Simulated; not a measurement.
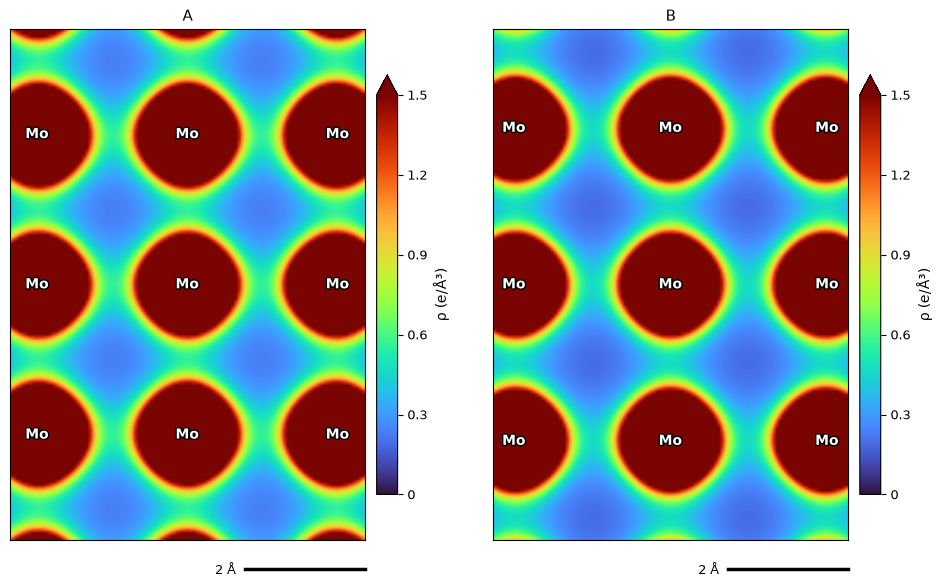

Mo. The valence charge density (pseudo) of two cells that differ in size, on the (001) plane of each (indices in the axes of the calculation cell), at one length scale and on one colour scale; one has 15.7 and the other 17.8 Å³ an atom.

Theory: DFT, PBEsol, plane waves (420 eV) with PAW, scalar-relativistic.

The larger cell:

```
Mo
1.0
     2.60855    0.00000    0.00000
     0.00000    2.60855    0.00000
     0.00000    0.00000    2.60855
Mo
1
Direct
  0.00000 0.00000 0.00000
```

The smaller cell: a = 2.504 Å, b = 2.504 Å, c = 2.504 Å, α = 90.00°, β = 90.00°, γ = 90.00°.

### Which panel shows the smaller cell, and what does the compression change?

Panel A is the smaller cell, by 12 % in volume. From the larger cell to the smaller, the shortest Mo–Mo contact goes from 2.61 to 2.50 Å, and the density at its midpoint from 0.47 to 0.56 e/Å³; the pressure goes from −8 to 19 GPa.

Of two timed runs behind this (PBEsol equation of state), the shorter took 0.91 s of wall time and the longer 0.95 s, on 2 threads of Arm Neoverse V2. The hosts were shared with other jobs. The program was a development build.
